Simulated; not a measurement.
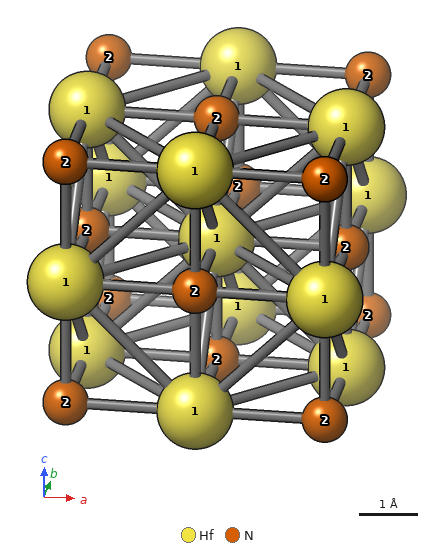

The starting point is a crystal of HfN (built on the rocksalt type). A ball-and-stick model of the conventional cell (4 times the calculation's cell), seen from a free direction. Lengths and directions refer to the drawn axes.

Computed with DFT PBE, spin-orbit coupling, plane waves, PAW. Set-up: plane-wave cutoff 420 eV; k-point mesh 12 × 12 × 12; occupations gaussian; smearing width 0.05 eV; spin-orbit.

Now this is done to it. The cell is strained by +0.5 % along [1 0 −1], −0.5 % along [1 0 1], none along the third axis (volume 0.0 %), the atoms keeping their fractional coordinates. No relaxation follows.

### What does the calculation give for the changed structure?

The energy changes by less than 1 meV per atom. Pressure: 0.0 GPa before, 0.0 GPa after. The principal stresses (compression positive) are 1.3 GPa along [1 0 1], −1.3 GPa along [1 0 −1], none along the third axis. All forces vanish by symmetry. Among the bonded contacts that change: Hf–Hf 3.214 → 3.198 to 3.230 Å. The space group (tolerance 0.01 Å) goes from Fm-3m (No. 225) to Immm (No. 71).

Cost: of two timed runs behind this (PBE single point with spin-orbit coupling; inputs of 2 atoms), the shorter needed 4.1 s of wall time and the longer 14 s, on 4 threads of Arm Neoverse V1. The hosts were shared, so the times are rough. The program was a development build.
